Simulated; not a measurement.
```cif
data_structure
_symmetry_space_group_name_H-M 'P 1'
_symmetry_Int_Tables_number 1
_cell_length_a 3.9929
_cell_length_b 3.9929
_cell_length_c 10.5453
_cell_angle_alpha 90.000
_cell_angle_beta 90.000
_cell_angle_gamma 90.000
_cell_volume 168.12
loop_
_atom_site_label
_atom_site_type_symbol
_atom_site_fract_x
_atom_site_fract_y
_atom_site_fract_z
_atom_site_occupancy
Hf1 Hf 0.00000 0.50000 0.25000 1
Hf2 Hf 0.50000 0.00000 0.75000 1
Hf3 Hf 0.00000 0.00000 0.00000 1
Hf4 Hf 0.50000 0.50000 0.50000 1
O1 O 0.00000 0.50000 0.04789 1
O2 O 0.50000 0.00000 0.54789 1
O3 O 0.00000 0.00000 0.79789 1
O4 O 0.50000 0.50000 0.29789 1
O5 O 0.00000 0.00000 0.20211 1
O6 O 0.50000 0.50000 0.70211 1
O7 O 0.00000 0.50000 0.45211 1
O8 O 0.50000 0.00000 0.95211 1
```

Space group I4₁/amd; started from the anatase prototype, which need not be the ambient phase.

All numbers below come from an electronic-structure code, DFT, r2SCANh, plane waves, PAW.

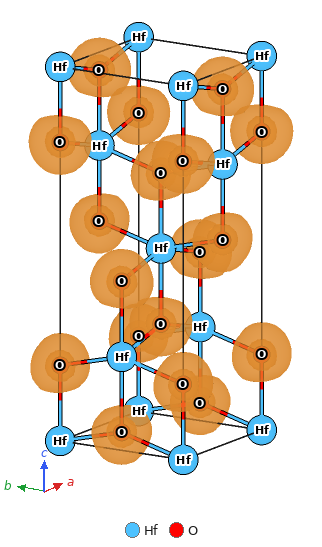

HfO2. Isosurface of the electron localisation function at 0.75 (orange), seen at an oblique angle. Only the valence region is drawn (cores and ρ < 0.01 e/Å³ removed). Sticks mark near contacts.

In a PAW calculation such maps are meaningful between the atoms, not at the nuclei.

Describe the localisation domains.

At this value the surface marks out eight regions wrapped around O (the valence shell of each), counted in one cell of 12 atoms. Any copies at cell faces, edges or corners count once.

Values along some short contacts:
Hf–O (2.06 Å): the ELF peaks at about 0.85 in the valence shell of O, 0.6 Å from its nucleus, and drops to about 0.20 between the two atoms: no localised pair shows between them. Hf–O (2.13 Å): the ELF peaks at about 0.85 in the valence shell of O, 0.6 Å from its nucleus, and drops to about 0.15 between the two atoms (no localised pair shows between them).

Does the calculation make it a metal, or give it a gap?

It is gapped, with a Kohn–Sham gap of 5.9 eV on the k-point mesh, an upper bound to the gap of this method.

The r2SCANh single point behind this (6 atoms in its input) took 1.9 min on one NVIDIA H100 GPU, with 2 threads of AMD EPYC 7R13 (Zen 3). The host was shared with other jobs. The program was a development build.
